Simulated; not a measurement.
Input of the run:

```
crystal:
  lattice:
    - [1.4320348, 2.48036458, 0.0]
    - [-2.86407162, 3.30715243, 4.97093433]
    - [1.4320348, 0.82678786, 4.97093433]
  atoms:
    - { symbol: Cu, position: [0.25, 0.25, 0.25], spin: 1.0 }
    - { symbol: Cu, position: [0.75, 0.75, 0.75], spin: -1.0 }
    - { symbol: O, position: [0.1373, 0.6209, 0.1045] }
    - { symbol: O, position: [0.6373, 0.1209, 0.6045] }
    - { symbol: O, position: [0.3627, 0.8791, 0.3955] }
    - { symbol: O, position: [0.8627, 0.3791, 0.8955] }
    - { symbol: Li, position: [0.0, 0.0, 0.0] }
    - { symbol: Li, position: [0.5, 0.5, 0.5] }
  symmetry: { detect: false, time_reversal: true }
kpoints:
  mp_grid: { grid: [6, 6, 6], shift: [0, 0, 0] }
magnetization:
  spin_polarized: true
scf:
  occupations: { method: fermi_dirac }
  lower_state_search: "off"
  max_iter: 200
hamiltonian:
  pseudopotentials: { kind: paw }
  xc: r2scan
  hubbard:
    projectors: all-electron-ortho-atomic
    sites: [{ species: Cu, l: d, u_eff: 4.96 }]
basis:
  ecutwfc: 500
  fft_grid_basis: typed
output:
  forces: true
  stress: true
  eigenvalues: true
  bader: true
  populations: true
  elf: true
  write_potential: true
  volumetric_format: npy
  dos:
    e_range: [-12, 8]
    de: 0.05
    projected: { site_lists: { Cu: [Cu], Li: [Li], O: [O] } }
checkpoint:
  read: saved_state
```

What will the density of states look like?

There is a gap; over the k points computed it is 0.97 eV. By projected weight, the top eV of the valence band is O 2p (90 %); the bottom eV of the conduction band is O 2p (55 %) and Cu 3d (45 %).

This magnetic state lies 27 meV an atom above the lowest one found. The run kept no symmetry, so the electronic state (orbital or magnetic order) can be less symmetric than the lattice. The structure was built from a prototype or by substitution, so it need not be a known phase.

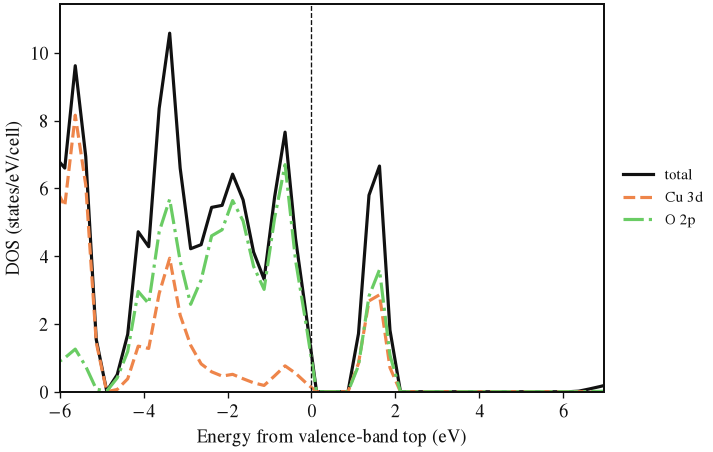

Density of states. Energies are counted from the top of the valence band. The partial curves are projected on Löwdin-orthogonalised atomic shells.

Cost: the calculation behind this (8 atoms in its input) took 4.3 min (wall time) on one thread (processor not recorded). The program was a development build.
